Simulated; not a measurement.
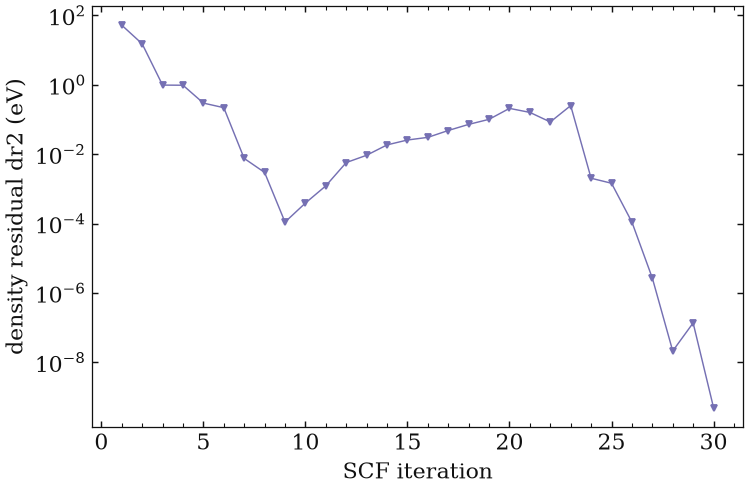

The plot shows the SCF iterations of a calculation: density residual dr2. dr2 is the charge part; the magnetisation has a residual of its own.

System: MnPt (R-3m, 2 atoms in the cell).
Method: DFT PBEsol, scalar-relativistic, plane waves, PAW; cutoff 420 eV, 18×18×18 k-mesh, Gaussian smearing of 0.1 eV, collinear spins.

Q: How did this run end?

A: Converged, in 30 iterations. The residual falls unevenly and jumps up by a factor of two or more 6 times on the way down. The program keeps the magnetisation out of the quasi-Newton mixer until iteration 21 and then restarts the mixer with it.

Q: What is the residual at the start and at the end?

A: It starts near 50 and ends near 5 × 10⁻¹⁰ eV.

The PBEsol single point behind this (2 atoms in its input) took 2 min of wall time on one thread of Intel Xeon Platinum 8259CL (Skylake/Cascade Lake), with a peak memory of 0.8 GiB. The host was shared, and the program was a development build.
